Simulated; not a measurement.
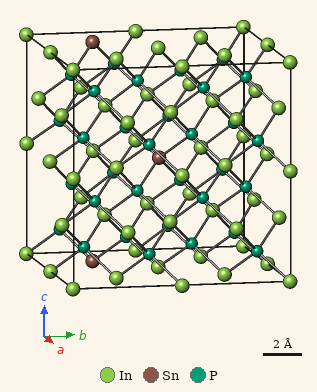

This is the input geometry for a relaxation of a defect cell of composition In30Sn2P32. Style: ball-and-stick. Shown: the cell of the calculation, slightly off an axis.

Theory: DFT, PBEsol, PAW, plane waves.

Settings: plane-wave cutoff 420 eV; k-point mesh 1 × 1 × 1; mesh shifted by (0.25, 0.25, 0.25); collinear spin; atoms relaxed in a fixed cell; force threshold 0.03 eV/Å; at most 80 steps.

```xyz
64
Lattice="11.7560 0.0000 0.0000 0.0000 11.7560 0.0000 0.0000 0.0000 11.7560" Properties=species:S:1:pos:R:3 pbc="T T T"
In   11.7397   11.7289   11.7471
In   11.7490   11.7443    5.9051
In    0.0385    5.8780   11.7359
In    0.0003    5.8861    5.8827
In    5.9194    0.0065   11.7528
In    5.8794   11.7415    5.8908
In    5.8548    5.8495    0.0243
In    2.9245    2.9578    5.8873
In    2.9476    8.7906    0.0110
In    2.9646    8.7907    5.8690
In    8.8119    2.9535    0.0083
In    8.8112    2.9565    5.9177
In    8.8269    8.8061   11.7554
In    8.8280    8.8441    5.8580
In    2.9381   11.6809    2.9711
In    2.9140    0.0044    8.7957
In    2.9519    5.8846    2.9754
In    2.9528    5.8939    8.8241
In    8.8292    0.0033    2.9493
In    8.8089   11.7391    8.8312
In    8.8128    5.8685    2.9328
In    8.8277    5.9018    8.8037
In   11.7515    2.9549    2.9243
In   11.7504    2.9269    8.8159
In   11.7532    8.8281    2.9249
In    0.0143    8.8117    8.7947
In    5.8440    2.9453    2.9290
In    5.8845    2.9717    8.8023
In    5.8480    8.8016    2.9708
In    5.9005    8.7990    8.8578
Sn    5.8857    5.8916    5.8940
Sn    2.9356    2.9259   11.7283
P     1.4677    1.4718    1.4882
P     1.4912    1.4645    7.3239
P     1.4484    7.3398    1.4724
P     1.4671    7.3549    7.3924
P     7.3323    1.5160    1.4833
P     7.3503    1.4769    7.3513
P     7.3190    7.3523    1.4691
P     7.3404    7.3482    7.3413
P     4.4354    4.4189    1.4622
P     4.4160    4.4067    7.3357
P     4.3962   10.3040    1.4767
P     4.4094   10.2675    7.3790
P    10.2557    4.4212    1.4784
P    10.3223    4.4123    7.3642
P    10.3081   10.2502    1.4396
P    10.3355   10.2919    7.3615
P     4.4578    1.4703    4.4144
P     4.3913    1.4610   10.2576
P     4.3823    7.3664    4.4128
P     4.4492    7.3624   10.2924
P    10.2838    1.4693    4.4129
P    10.2827    1.4432   10.3254
P    10.3049    7.3082    4.4109
P    10.2723    7.3640   10.3131
P     1.4383    4.3724    4.4411
P     1.4469    4.4060   10.2713
P     1.4565   10.2758    4.3891
P     1.4705   10.2974   10.2768
P     7.3565    4.4030    4.4150
P     7.3250    4.4227   10.3118
P     7.3519   10.2749    4.4188
P     7.3600   10.2764   10.3090
```

Where does the relaxation end?

Over 4 geometry steps the energy falls by 0.437 eV per cell of the calculation. The largest force component goes from 0.63 to 0.021 eV/Å. The largest move is that of Sn31, 0.091 Å roughly along [−1 −1 −1]. Largest moves by element: Sn 0.091 Å, In 0.086 Å, P 0.082 Å. The lattice vectors keep their values. Near-neighbour distances that change, for instance: In7–P41 2.476 → 2.566 Å, In10–P51 2.482 → 2.548 Å, In3–P45 2.595 → 2.532 Å, Sn31–P40 2.516 → 2.576 Å. Bond angles that change, for instance: P35–In3–P58 111.8° → 107.6°, P45–In3–P56 107.1° → 111.2°, In8–P42–Sn31 110.5° → 106.5°. The program noted that the starting moments weren't kept.

After the run, drawn alike:

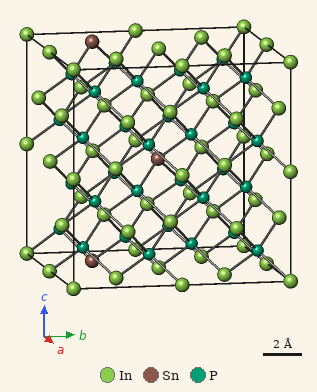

Timing: the PBEsol relaxation behind this (64 atoms in its input) took 5.6 s on one NVIDIA GB200 GPU, with 8 threads of Arm Neoverse V2. Command: `dft run in.yaml --threads 8 --pin off --max-ram 118750MiB --runs-dir r --events-out ev --progress --plain --backend cuda --devices 0, --max-vram 170GiB`. The host was shared with other jobs. The program was a development build.
